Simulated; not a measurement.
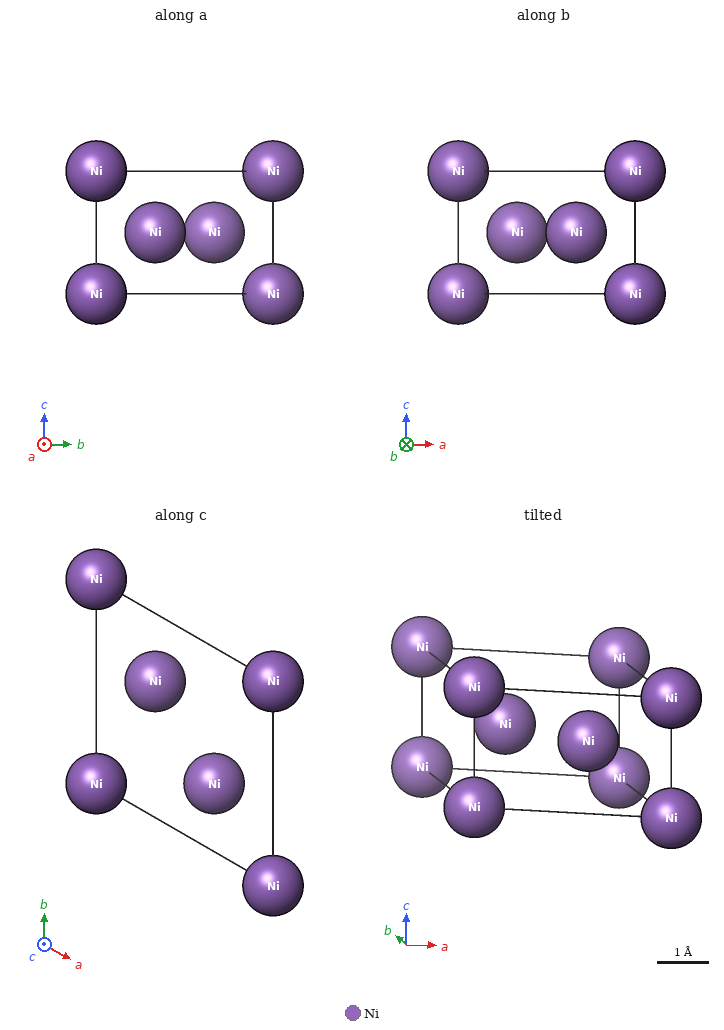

Drawn in the spheres-only manner and seen along the a axis, along the b axis, along the c axis and slightly off an axis. One conventional unit cell is framed, with atoms on its boundary repeated.

Lattice parameters: a = 4.0615 Å, b = 4.0615 Å, c = 2.4434 Å, α = 90.000°, β = 90.000°, γ = 120.000°.

Question: Convert the drawing into a CIF with its space group and independent sites.

Answer:
```cif
data_structure
_symmetry_space_group_name_H-M 'P 6/m m m'
_symmetry_Int_Tables_number 191
_cell_length_a 4.0615
_cell_length_b 4.0615
_cell_length_c 2.4434
_cell_angle_alpha 90.000
_cell_angle_beta 90.000
_cell_angle_gamma 120.000
_cell_volume 34.91
loop_
_atom_site_label
_atom_site_type_symbol
_atom_site_symmetry_multiplicity
_atom_site_Wyckoff_symbol
_atom_site_fract_x
_atom_site_fract_y
_atom_site_fract_z
_atom_site_occupancy
Ni1 Ni 1 a 0.0000 0.0000 0.0000 1
Ni2 Ni 2 d 0.3333 0.6667 0.5000 1
```

Starting structure: a structure type filled with this element by a generator (whether the element takes this form wasn't checked). Earlier steps of the study may have refined or changed the cell and positions. The program was used for an electronic-structure calculation on it.

The run behind this (3 atoms in its input) took 3.6 s on 2 threads (processor not recorded). The program was a development build.
